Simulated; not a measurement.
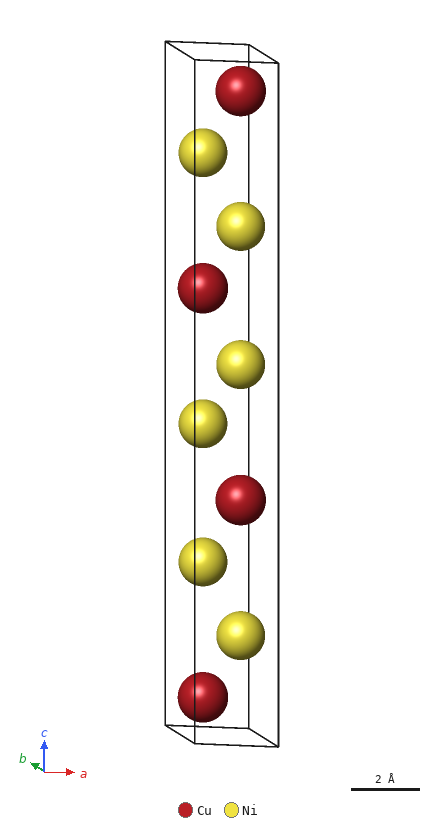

Spheres-only drawing of the structure, looking slightly off an axis. The edges of the conventional unit cell are marked. Cell: a = 2.51 Å, b = 2.51 Å, c = 20.76 Å, α = 90.00°, β = 90.00°, γ = 120.00°.

The structure comes from a structure type filled with these elements by a generator (whether the compound takes this form wasn't checked). Earlier steps of the study, as a rule a relaxation of our own, may have changed the cell and positions, so they can lie some per cent off the listed ones. It went into a calculation with the program.

Describe the crystal.

Its composition is Cu2Ni3. Space group: P-3m1 (No. 164). Lattice: primitive hexagonal. Counting shared atoms by their share gives 4 Cu, 6 Ni, or 10 atoms. Each Ni atom is coordinated by nine Ni and three Cu in an anticuboctahedral arrangement (about 2.5 Å to Ni, 2.5 Å to Cu). Cu takes two kinds of site: 2d with nine Cu and three Ni in an anticuboctahedral arrangement (about 2.5 to 2.6 Å to Cu, 2.5 Å to Ni); 2d with six Cu and six Ni in an anticuboctahedral arrangement (about 2.5 Å to Cu, 2.5 Å to Ni).

All computed values are from DFT PBE, scalar-relativistic, plane waves, PAW. Settings: a basis cut at 420 eV, k-grid 18×18×2, Gaussian smearing of 0.1 eV, collinear spins.

Which atoms carry magnetic moments in this run, and how do they order?

The state reached is ferromagnetic. Sizes: Ni 0.5 μB; net moment 2.7 μB in the run's cell of 10 atoms.

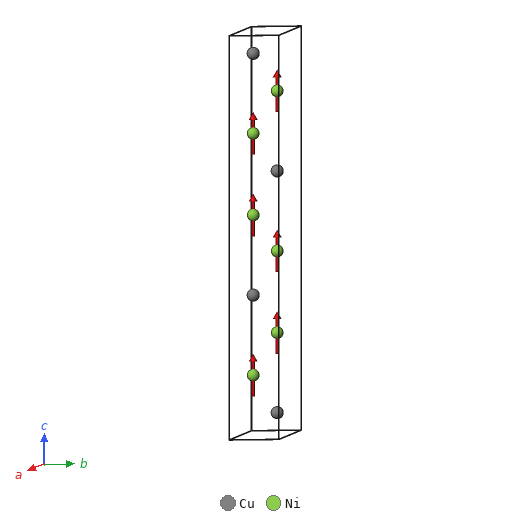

Site moments above 0.25 μB as arrows, small induced ones on non-metal atoms left out (red along the largest or up, blue against, purple across). The run's cell of 10 atoms is drawn.

Classify it as metallic or gapped, with the value.

No gap: in this calculation bands cross the Fermi level.

Give the Bader charge of each element.

Cu +0.02 e; Ni -0.02 e.

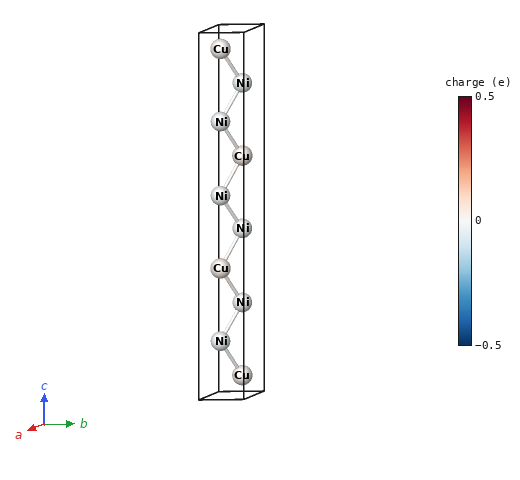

The atoms coloured by those charges. The run's cell of 10 atoms is drawn.

Is the structure in equilibrium?

Yes. All forces vanish to within 0.01 eV/Å. The pressure is 0.0 GPa, close to zero.

Run time: the run behind this (10 atoms in its input, 2 SCF iterations) took 2.2 min of wall time on 4 threads of Intel Xeon Platinum 8488C (Sapphire Rapids), with a peak memory of 1.9 GiB. The command was `dft run input.yaml --threads 4 --pin off --max-ram 8192MiB --backend cpu --events-out ev --progress --plain --runs-dir out`. The host was shared with other jobs. The program was a development build.
